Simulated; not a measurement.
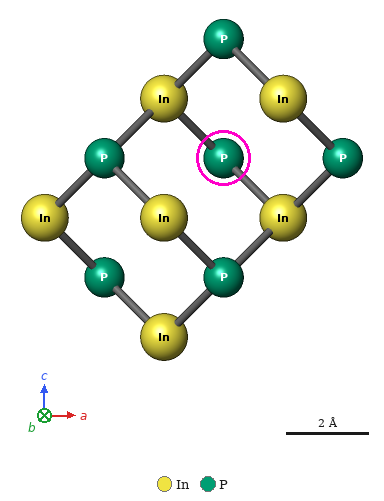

Perfect InP. Style: ball-and-stick. Shown: the atoms within 4.6 Å of one point, in a slice 5.0 Å thick across the line of sight, along the b axis.

Method: DFT, PBEsol, PAW, plane waves. Settings: plane-wave cutoff 420 eV; k-point mesh 1 × 1 × 1; mesh shifted by (0.25, 0.25, 0.25); no spin polarisation. Fermi-Dirac smearing of 0.01 eV. A uniform background neutralises the charged cell. The axes drawn are those of the host's conventional cell.

An extra gold atom is put between the host's atoms (an interstitial) at the ringed place, in charge state +1. The supercell has 64 sites, and the atoms are relaxed at the host's cell.

Question: Predict the relaxed surroundings of the defect.

Answer: The Au atom starts with 4 In at 2.54 to 2.55 Å, 6 P at 2.94 Å around its place and ends with 3 P at 2.48 to 2.49 Å, 3 In at 2.74 to 2.76 Å. Of the host's atoms, an indium atom moves furthest from its site, by 0.22 Å. The Au atom itself moves about 1.68 Å from where it was put, the exact value depending on how a shift of the host is counted.

The relaxed defect, seen from the same direction:

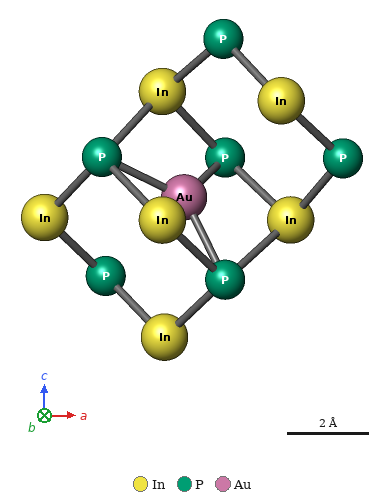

Limits of the set-up: the cell is charged, on a uniform background, and energies carry no finite-size correction.

Time and hardware: the PBEsol relaxation behind this (65 atoms in its input) took 16 s (wall time) on one NVIDIA GB200 GPU, with 8 threads of Arm Neoverse V2. The command was `dft run in.yaml --threads 8 --pin off --max-ram 118750MiB --runs-dir r --events-out ev --progress --plain --backend cuda --devices 0, --max-vram 170GiB`. The machine was shared, so the time is rough. The program was a development build.
